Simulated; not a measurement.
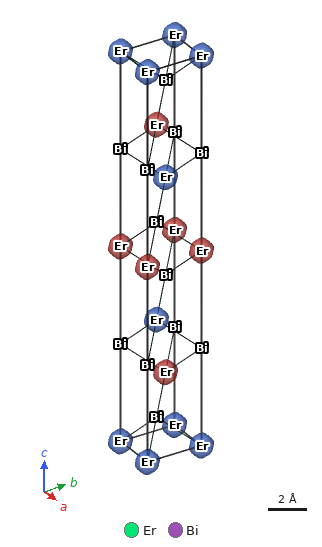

Figure. ErBi. Isosurfaces of the spin density at +0.6 (red) and −0.6 e/Å³ (blue), seen slightly off an axis. Sticks mark near contacts.

Space group Fm-3m; started from the rocksalt prototype; the SCF solution may not be the lowest one; Hubbard U of 7 eV on Er f only; spin-polarised.

These are results of DFT LDA+U, scalar-relativistic, plane waves, PAW, not measurements.

Core electrons are frozen (PAW), and the valence fields are smoothed inside the atomic spheres.

Which atoms carry the moments, and with what signs?

Answer. The spin density sits on Er: +2.9 μB (×3) and −3.0 μB (×3) in one cell of 12 atoms: antiferromagnetic in this solution, which needn't be the ground state, with some nearest magnetic neighbours parallel and some opposed. The cell of the calculation (4 atoms) carries 0.1 μB of net spin moment.

Time and hardware: the LDA+U single point behind this (4 atoms in its input) took 2.2 min of wall time on 4 threads of Arm Neoverse V1, with a peak memory of 1.5 GiB. The host was shared, so the time is rough. The program was a development build.
